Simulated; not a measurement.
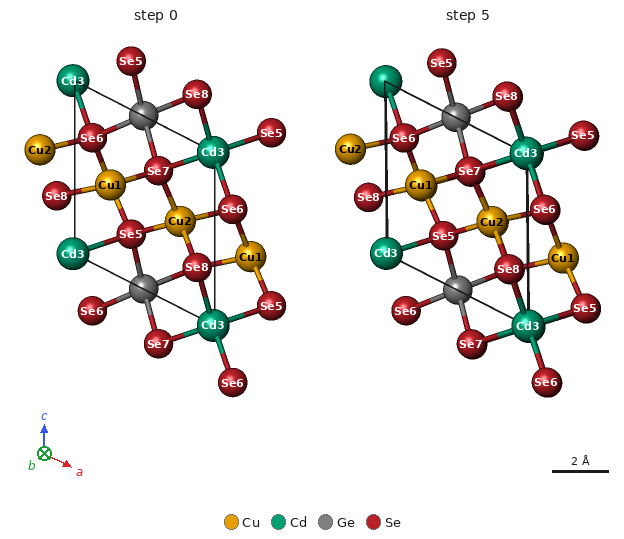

The structure of crystalline CdCu₂GeSe₄ (built on the stannite type) before (left) and after (right) a relaxation, at one scale.

A ball-and-stick model of the cell of the calculation, reduced to other axes, seen along the b axis. Lengths and directions refer to the drawn axes.

Case: shaken.

All numbers below come from DFT, PBEsol, plane waves, PAW. Set-up: plane-wave cutoff 420 eV; k-point mesh 4 × 4 × 4; occupations fermi dirac; smearing width 0.05 eV; no spin polarisation; cell and atoms relaxed; force threshold 0.01 eV/Å; at most 120 steps.

**Describe what moved and what it gained.**

Over 4 accepted moves (5 points after the start) the energy falls by 58.0 meV per cell of the calculation. The largest force component goes from 0.37 to 0.00056 eV/Å. Pressure: 0.05 GPa at the start and 0.00 GPa at the end. At 1 point the geometry stayed and the basis and grid were re-selected for the new cell (energy shift of less than 0.05 meV per cell of the calculation at most each time). The largest move relative to the cell is that of a Cu atom, 0.058 Å along [−3 3 −1]. Largest moves by element: Cu 0.058 Å, Cd 0.055 Å, Ge 0.046 Å, Se 0.042 Å. The drawn cell changes at constant volume: a 5.683 → 5.731 Å (+0.9 %), b 5.736 → 5.731 Å (−0.1 %), c 6.842 → 6.843 Å (0.0 %), α 114.2° → 114.8°, β 114.1° → 114.8°, γ 91.1° → 90.0°. Near-neighbour distances that change, for instance: Cu–Se 2.309 → 2.383 Å, Cu–Se 2.333 → 2.383 Å, Ge–Se 2.465 → 2.417 Å, Cd–Se 2.686 → 2.641 Å. Bond angles that change, for instance: Cd–Se–Ge 102.8° → 106.4°, Se–Cd–Se 106.7° → 110.2°, Se–Cd–Se 112.3° → 109.1°. The space group (tolerance 0.01 Å) goes from P1 (No. 1) to I-42m (No. 121). The run took 2.5 min on 4 threads of Intel(R) Xeon(R) Processor @ 2.50GHz (Skylake/Cascade Lake), on a shared host, peak memory 0.94 GiB.
